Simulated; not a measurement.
Run report: AlP, geometry relaxation

AlP (Cmcm, 4 atoms in the cell), computed with DFT PBE, scalar-relativistic, plane waves, PAW, no spin polarisation.

The structure was made by swapping elements on the sites of another compound; it need not be a known phase. It belongs to a series of runs on one base structure; here: CrB type (Cmcm, No. 63). Figures and captions count atoms from 1; the log counts them from 0 in places.

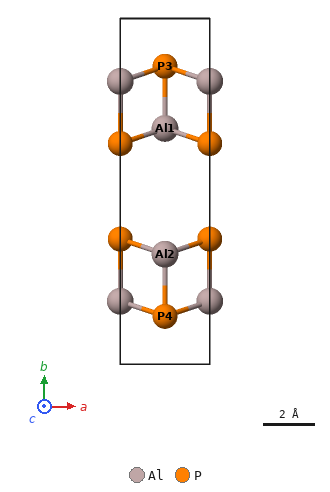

Fig. 1: The input geometry (ball-and-stick view of the cell 2 times as large as that of the calculation, set on its symmetry axes, along the c axis; atoms are numbered from 1 in the order of the input). Near neighbours in the crystal (not all of them lie inside the picture): Al has 5 P at 2.48 to 2.51 Å; P has 5 Al at 2.48 to 2.51 Å.

Input file
```yaml
crystal:
  lattice:
    - [1.7857605127, -6.8980193527, 0.0]
    - [1.7857605127, 6.8980193527, 0.0]
    - [0.0, 0.0, 3.3045382375]
  atoms:
    - { symbol: Al, position: [0.8180316338, 0.1819683662, 0.25] }
    - { symbol: Al, position: [0.1819683662, 0.8180316338, 0.75] }
    - { symbol: P, position: [0.6382806047, 0.3617193953, 0.25] }
    - { symbol: P, position: [0.3617193953, 0.6382806047, 0.75] }
basis:
  ecutwfc: 420
kpoints:
  mp_grid: { grid: [6, 6, 6] }
hamiltonian:
  xc: pbe
scf:
  occupations: { method: gaussian, width: 0.1 }
  lower_state_search: "off"
output:
  forces: true
  stress: true
  eigenvalues: true
relax:
  adjacent_minimum: "off"
  f_tol: 0.04
  max_steps: 70
  cell: { stress_tol: 0.4 }
```

Launch command:
```bash
dft run input.yaml --threads 1 --pin off --max-ram 2560MiB --backend cpu --events-out ev --progress --plain --runs-dir out
```

Output
```
Engine: dft, x86_64-unknown-linux-gnu
Pseudopotentials: kind: paw
Pseudopotential: Al, paw, valence charge 3, recommended cutoff 420 eV (normal), Al.paw
Pseudopotential: P, paw, valence charge 5, recommended cutoff 420 eV (normal), P.paw
Functional definition: PBE
  parameter kappa = 0.804
  parameter beta = 0.06672455060314922
  exchange = pbe_x(kappa = kappa, mu = beta*pi^2/3)
  correlation = pbe_c(beta = beta)
Crystal: 4 atoms, lattice volume = 81.412 Å³
Basis set: ecut = 420 eV, 1577 PW (Γ), exchange–correlation on 96×96×48 points (8 copies of the dense FFT grid, shifted against one another)
Bands: 12, of which v1, the nominal top of the filled ones, is band 8 counted from 1 (7 counted from 0)
Symmetry: 8 space group operations
Space group: Cmcm (ITA 63), of the structure as read, at distance tolerance 4.3e-5 Å
k-points: 52 of 216
Non-local potential: Al, projectors of the file, l = 0: 2, l = 1: 2, l = 2: 1
Non-local potential: P, projectors of the file, l = 0: 2, l = 1: 2, l = 2: 2
PAW form: soft (Blöchl's): semilocal exchange-correlation on the pseudo side does not see the compensation charge
PAW one-centre angular grid: Al, 110 points (default); XC on 64 Gauss nodes
PAW one-centre angular grid: P, 110 points (default); XC on 64 Gauss nodes
Initial density: superposition of atomic densities (neutral atoms: chi_scale 0, normalization atom), corrected by the library's trained network
Initial wavefunctions: pseudopotential atomic-orbital guess
Functional: x = pbe(κ = 0.804, μ = 0.2195149727645171), c = pbe(β = 0.06672455060314922)
SCF iter   1: F=—  HF=-2587.128766 eV  |F-HF|=—  |Δ(HF+E_count)|=         —  Δρ=4.91e-3  dr2=5.45e-2  ethr=1.77e-3  ⟨swp⟩=6.8  Hψ=4803  notcnv=0
preconditioner: auto → LDOS  [metal: Δε(μ)=0.079 eV  Ē_g=8.083 eV  σ=0.100 eV  W_gap=0.41  n_scr=10 (ndim 8)  ℏωp=16.5 eV  f_vac=0.012  D(μ)=1.72/eV (n_scr^D=10)  β→1.0]
SCF iter   2: F=—  HF=-2587.128547 eV  |F-HF|=—  |Δ(HF+E_count)|=   2.18e-4  Δρ=4.18e-3  dr2=5.87e-2  ethr=3.41e-4  ⟨swp⟩=2.7  Hψ=1465  notcnv=0  defer=8
SCF iter   3: F=—  HF=-2587.117636 eV  |F-HF|=—  |Δ(HF+E_count)|=   1.09e-2  Δρ=6.22e-4  dr2=1.49e-3  ethr=3.41e-4  ⟨swp⟩=2.0  Hψ=1050  notcnv=0  defer=8
SCF iter   4: F=—  HF=-2587.117379 eV  |F-HF|=—  |Δ(HF+E_count)|=   2.57e-4  Δρ=1.65e-4  dr2=3.88e-5  ethr=9.34e-6  ⟨swp⟩=2.2  Hψ=961  notcnv=0  defer=8
SCF iter   5: F=—  HF=-2587.117426 eV  |F-HF|=—  |Δ(HF+E_count)|=   4.68e-5  Δρ=2.76e-5  dr2=9.66e-7  ethr=2.42e-7  ⟨swp⟩=2.1  Hψ=1016  notcnv=0  defer=3
SCF iter   6: F=-2587.117427 eV  HF=-2587.117427 eV  |F-HF|=5.82e-8  |Δ(HF+E_count)|=   1.13e-6  Δρ=6.22e-6  dr2=4.53e-8  ethr=6.25e-10  ⟨swp⟩=8.5  Hψ=3891  notcnv=0
SCF 1 converged in 6 iterations: F = -2587.117427 eV  dr2 = 4.53e-8
  greatest PAW one-centre occupation: 0.802 electrons in one spin orbital (limit 2), on the P atom at site 3 (counted from 0), in its partial waves of l = 0
relax step   1: F+E_penalty+E_count = -2587.11742730 eV  Δ(F+E_penalty+E_count) = +0.000e0 eV  max|allowed force component| = 8.883e-2 eV/Å  Δτ_max = 0.0000 Å  P = +0.139 GPa  Ω = 81.412 Å³  (6 SCF iters, dr2 threshold 1.00e-7 eV, accepted)
Crystal: 4 atoms, lattice volume = 81.975 Å³
Basis set: ecut = 420 eV, 1609 PW (Γ), exchange–correlation on 96×96×48 points (8 copies of the dense FFT grid, shifted against one another)
Initial density: handed on by an earlier stage of this run
Initial wavefunctions: those handed on with the density
iter 1 solved again at ethr=4.44e-5 eV; its pass at ethr=3.10e-3 eV (dr2=7.11e-3 eV) is discarded
SCF iter   1: F=—  HF=-2587.120829 eV  |F-HF|=—  |Δ(HF+E_count)|=         —  Δρ=3.53e-3  dr2=7.17e-3  ethr=4.44e-5  ⟨swp⟩=2.2  Hψ=5553  notcnv=0
preconditioner: auto → LDOS  [metal: Δε(μ)=0.064 eV  Ē_g=8.085 eV  σ=0.100 eV  W_gap=0.35  n_scr=14 (ndim 8)  ℏωp=16.4 eV  f_vac=0.010  D(μ)=2.78/eV (n_scr^D=18)  β→1.0]
SCF iter   2: F=—  HF=-2587.120859 eV  |F-HF|=—  |Δ(HF+E_count)|=   2.96e-5  Δρ=6.91e-4  dr2=6.73e-4  ethr=4.44e-5  ⟨swp⟩=2.2  Hψ=956  notcnv=0
SCF iter   3: F=—  HF=-2587.120816 eV  |F-HF|=—  |Δ(HF+E_count)|=   4.25e-5  Δρ=3.78e-4  dr2=4.11e-4  ethr=4.21e-6  ⟨swp⟩=2.5  Hψ=1057  notcnv=0
SCF iter   4: F=—  HF=-2587.120748 eV  |F-HF|=—  |Δ(HF+E_count)|=   6.84e-5  Δρ=1.69e-4  dr2=4.36e-5  ethr=2.57e-6  ⟨swp⟩=2.4  Hψ=861  notcnv=0
SCF iter   5: F=—  HF=-2587.120828 eV  |F-HF|=—  |Δ(HF+E_count)|=   8.08e-5  Δρ=4.78e-5  dr2=4.45e-6  ethr=2.73e-7  ⟨swp⟩=2.2  Hψ=891  notcnv=0
SCF iter   6: F=-2587.120828 eV  HF=-2587.120828 eV  |F-HF|=7.29e-8  |Δ(HF+E_count)|=   6.48e-7  Δρ=6.99e-6  dr2=1.03e-7  ethr=2.50e-9  ⟨swp⟩=5.6  Hψ=3757  notcnv=0
SCF 2 converged in 6 iterations: F = -2587.120828 eV  dr2 = 1.03e-7
  greatest PAW one-centre occupation: 0.801 electrons in one spin orbital (limit 2), on the P atom at site 3 (counted from 0), in its partial waves of l = 0
relax step   2: F+E_penalty+E_count = -2587.12082765 eV  Δ(F+E_penalty+E_count) = -3.400e-3 eV  max|allowed force component| = 2.194e-2 eV/Å  Δτ_max = 0.0101 Å  P = -0.047 GPa  Ω = 81.975 Å³  energy of the carried Pulay correction = -1.016e-4 eV  (6 SCF iters, dr2 threshold 4.00e-7 eV, accepted)
Initial wavefunctions: pseudopotential atomic-orbital guess (no wavefunctions were taken with the density)
iter 1 solved again at ethr=1.37e-6 eV; its pass at ethr=3.10e-3 eV (dr2=2.19e-4 eV) is discarded
SCF iter   1: F=—  HF=-2587.121160 eV  |F-HF|=—  |Δ(HF+E_count)|=         —  Δρ=3.66e-5  dr2=2.19e-7  ethr=1.37e-6  ⟨swp⟩=3.1  Hψ=6582  notcnv=0
eigensolver tolerance schedule: the retry pair's looser diagonalisation over-reported the residual by 995.88 of it (diagonalisation noise at 0.78 of the residual, at the tolerance the schedule requests for it); recorded, not acted on — ethr = c·dr2/N_el stays at c = 1.0e-1
preconditioner: auto → Kerker (q_TF=auto, 2.078 Å⁻¹)  [metal: Δε(μ)=0.057 eV  Ē_g=8.083 eV  σ=0.100 eV  W_gap=0.31  n_scr=14 (ndim 8)  ℏωp=16.4 eV  f_vac=0.010  D(μ)=2.82/eV (n_scr^D=18)]
SCF iter   2: F=—  HF=-2587.121247 eV  |F-HF|=—  |Δ(HF+E_count)|=   8.77e-5  Δρ=1.93e-5  dr2=4.58e-8  ethr=1.37e-9  ⟨swp⟩=2.5  Hψ=1153  notcnv=0
SCF iter   3: F=—  HF=-2587.121248 eV  |F-HF|=—  |Δ(HF+E_count)|=   5.01e-7  Δρ=2.27e-6  dr2=4.18e-9  ethr=2.86e-10  ⟨swp⟩=2.0  Hψ=1034  notcnv=0
SCF iter   4: F=-2587.121248 eV  HF=-2587.121248 eV  |F-HF|=3.38e-10  |Δ(HF+E_count)|=   4.39e-9  Δρ=6.80e-7  dr2=1.20e-9  ethr=1.60e-11  ⟨swp⟩=6.5  Hψ=3077  notcnv=0
SCF 3 converged in 4 iterations: F = -2587.121248 eV  dr2 = 1.20e-9
relax step   3: F+E_penalty+E_count = -2587.12124792 eV  Δ(F+E_penalty+E_count) = -4.203e-4 eV  max|allowed force component| = 2.185e-2 eV/Å  Δτ_max = 0.0000 Å  P = -0.039 GPa  Ω = 81.975 Å³  stress off target by 1.32e-1 GPa  SCF on the basis re-selected at this cell (its energy is not comparable with the rows above)  (4 SCF iters)
```

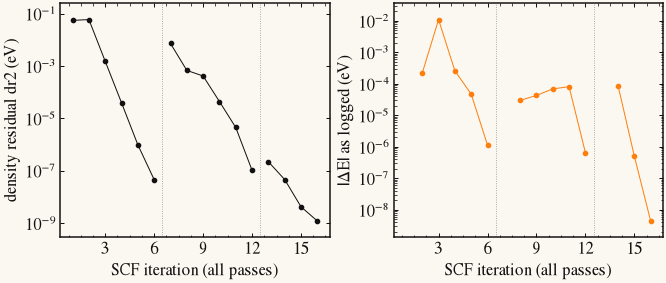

Fig. 2: Convergence of the self-consistent field: density residual dr2 and size of the energy change against the SCF iteration. The dotted lines part the SCF passes of the relaxation: geometry steps, rejected trials and re-solves on a re-selected basis. The passes take 6, 6 and 4 iterations.

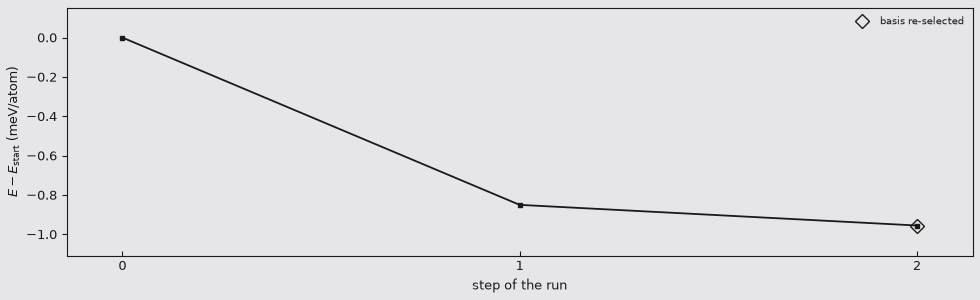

Fig. 3: Progress of the relaxation, step by step (the first geometry is step 0 here and step 1 in the log).

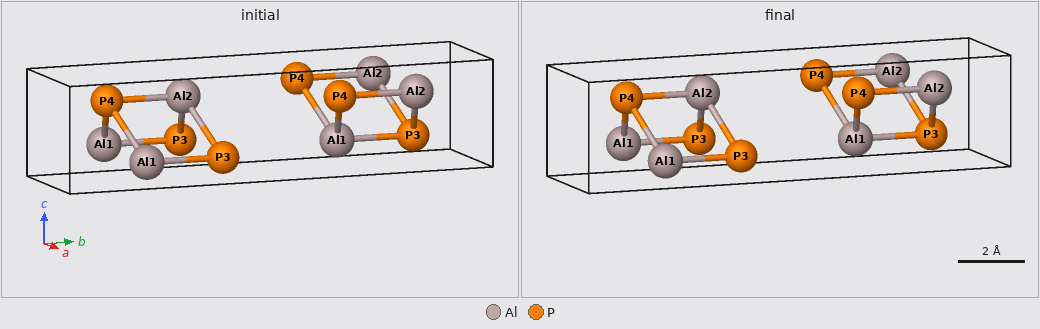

Fig. 4: Before (left) and after (right) the relaxation, at one scale (ball-and-stick view of the cell 2 times as large as that of the calculation, set on its symmetry axes, seen slightly off an axis). The largest moves relative to the cell, 0.010 Å, are those of P3 and P4. Largest moves by element: P 0.010 Å, Al 0.009 Å. The volume changes by +0.7 %, with a 3.572 → 3.483 Å (−2.5 %), b 13.796 → 13.758 Å (−0.3 %), c 3.305 → 3.421 Å (+3.5 %). Distances before and after: Al1–P3 2.480 → 2.472 Å. Among the angles that change: Al1–P4–Al1 82.5° → 85.9°, P4–Al1–P4 82.5° → 85.9°, Al1–P4–Al1 90.9° → 87.9°. The space group stays Cmcm (No. 63). The energy falls by 0.9 meV per atom in 1 geometry step. Largest force component: 0.089 eV/Å at the start, 0.022 eV/Å at the end. The pressure goes from 0.14 to −0.04 GPa. A last SCF at the same geometry on a re-selected plane-wave basis shifts the energy by −0.1 meV per atom. (Atoms are counted from 1 in the order of the input.)

```
basis re-selected at this cell: Δ(F+E_penalty+E_count) = -4.203e-4 eV, ΔP = +0.008 GPa vs the last step (what re-selecting the basis moved, of the pressure what is left beyond the Pulay correction that the steps carried, after the strain that the cell walked since its last selection, with what the two solves' SCF thresholds leave and, on support functions, any second-order correction that the steps lacked; it is no measure of the basis error at this ecutwfc). This SCF's stress stands 1.32e-1 GPa from its target on what of the cell is left free (relax.cell.stress_tol is 4.00e-1 GPa) and its largest allowed force component is 2.18e-2 eV/Å (relax.f_tol is 4.00e-2 eV/Å): within both
SCF converged after 4 iterations
Free energy (F): -2587.121248 eV
Harris-Foulkes:  -2587.121248 eV  (|F-HF|=3.38e-10)
Internal energy: -2587.107139 eV  (E = F + TS)
E sigma→0 (E₀):  -2587.114193 eV
Entropy (-TS):   -0.014109 eV (-3.527 meV/atom)
Fermi energy:    5.498392 eV
--- Per-component energies (eV) ---
  E_band       = 7.692333
  E_kinetic    = 186.701114
  E_local      = -238.284710  (includes V_loc(G=0)·N_el)
  E_nonlocal   = 88.072178
  E_hartree    = 86.459920
  E_xc         = -202.494040
  E_vxc        = -179.505264  (∫ρ·V_xc dr)
  E_paw        = -2073.200075  (= ΣΔE_a)
  E_vpaw       = -22.211302  (= ΣTr[D̂ρ^β])
  E_aug_tail   = 0.000002  (compensation charges beyond the density's cutoff)
  E_ewald      = -434.361528
  E_smearing   = -0.014109  (= −TS)
  E_closure    = 0.000000  (closes the sum)
  Σ components = -2587.121248   (vs F -2587.121248, Δ=0.00e0)
--- Forces (eV/Å), atoms counted from 1 ---
  atom   1  Al     0.00000000    -0.02184990     0.00000000
  atom   2  Al     0.00000000     0.02184990    -0.00000000
  atom   3  P      0.00000000     0.01979461     0.00000000
  atom   4  P      0.00000000    -0.01979461    -0.00000000
  max |Σ_I F_I| component: 0.00e0 eV/Å
--- Stress (GPa, compression-positive) ---
        0.024100       0.000000      -0.000000
        0.000000      -0.008899      -0.000000
       -0.000000      -0.000000      -0.131782
  P = ⅓ Tr σ = -0.0389 GPa (-0.389 kbar)
--- Band table (eV; the first three rows and the last of 52) ---
  k-point 0: bands = ["-7.3005", "-5.4767", "0.2440", "3.6259", "3.9148", "4.4160", "4.9198", "5.3087", "6.6884", "7.8606", "8.0918", "9.6007"]
  k-point 1: bands = ["-6.9981", "-5.2400", "0.5015", "1.6546", "3.3906", "3.8821", "4.8403", "5.1170", "7.2239", "8.7338", "9.8630", "9.8643"]
  k-point 2: bands = ["-6.1396", "-4.7423", "-0.6176", "0.4457", "1.8193", "4.3530", "4.5923", "5.5333", "7.8299", "9.1803", "9.6940", "10.2357"]
  k-point 51: bands = ["-5.0059", "-5.0059", "-1.1504", "-1.1504", "3.4863", "3.4863", "5.4172", "5.4172", "7.9646", "7.9646", "9.3776", "9.3776"]
--- Relaxed structure (2 steps of the walk, 2 accepted, 1 SCFs on fresh bases) ---
  F+E_penalty+E_count = -2587.12124792 eV   max|allowed force component| = 2.185e-2 eV/Å   (the final SCF, on the basis selected at the relaxed cell)
  cell:  # Å, volume = 81.9747 Å³
    - [1.7414986924367433, -6.879001415364122, 1.217526718566459e-34]
    - [1.7414986924367433, 6.879001415364122, 2.750161808990245e-34]
    - [-5.139527306371064e-34, 3.6710909331221887e-35, 3.4213800506517877]
  atoms:
    - { symbol: Al, position: [0.8186713075863858, 0.18132869241361432, 0.25] }
    - { symbol: Al, position: [0.18132869241361432, 0.8186713075863858, 0.7499999999999999] }
    - { symbol: P, position: [0.6390123684470126, 0.3609876315529877, 0.25] }
    - { symbol: P, position: [0.3609876315529877, 0.6390123684470126, 0.7499999999999999] }
```

Trajectory as extended XYZ (Å, eV, eV/Å), 3 frames, from step=1 to step=3
```
4
Lattice="1.7858 -6.8980 0.0000 1.7858 6.8980 0.0000 0.0000 0.0000 3.3045" Properties=species:S:1:pos:R:3:forces:R:3 step=1 energy=-2587.11743 pressure_GPa=0.14
Al    1.7858   -4.3876    0.8261    0.0000   0.0079   0.0000
Al    1.7858    4.3876    2.4784    0.0000  -0.0079   0.0000
P     1.7858   -1.9077    0.8261    0.0000  -0.0888   0.0000
P     1.7858    1.9077    2.4784    0.0000   0.0888   0.0000
4
Lattice="1.7415 -6.8790 0.0000 1.7415 6.8790 0.0000 0.0000 0.0000 3.4214" Properties=species:S:1:pos:R:3:forces:R:3 step=2 energy=-2587.12083 pressure_GPa=-0.05
Al    1.7415   -4.3843    0.8553    0.0000  -0.0219   0.0000
Al    1.7415    4.3843    2.5660    0.0000   0.0219   0.0000
P     1.7415   -1.9125    0.8553    0.0000   0.0198   0.0000
P     1.7415    1.9125    2.5660    0.0000  -0.0198   0.0000
4
Lattice="1.7415 -6.8790 0.0000 1.7415 6.8790 0.0000 0.0000 0.0000 3.4214" Properties=species:S:1:pos:R:3:forces:R:3 step=3 energy=-2587.12125 pressure_GPa=-0.04
Al    1.7415   -4.3843    0.8553    0.0000  -0.0219   0.0000
Al    1.7415    4.3843    2.5660    0.0000   0.0219   0.0000
P     1.7415   -1.9125    0.8553    0.0000   0.0198   0.0000
P     1.7415    1.9125    2.5660    0.0000  -0.0198   0.0000
```

Results in brief

| quantity | value |
| --- | --- |
| outcome | converged |
| space group (tolerance 0.01 Å) | Cmcm (63) |
| electrons treated | 16 |
| free energy | −2587.1212 eV |
| Fermi energy | 5.498 eV |
| gap on the k-point mesh | none (metallic) |
| pressure | −0.04 GPa |
| final volume | 81.97 Å³ |
| largest force (length of the vector) at the end | 0.022 eV/Å |
| final cell | a = 7.096 Å, b = 7.096 Å, c = 3.421 Å, α = 90.00°, β = 90.00°, γ = 151.59° |
| hardware | 1 thread of Intel Xeon @ 2.50GHz (Skylake/Cascade Lake), 192 GiB of memory available, shared host |
| wall time | 14 s |
| peak memory | 0.45 GiB |
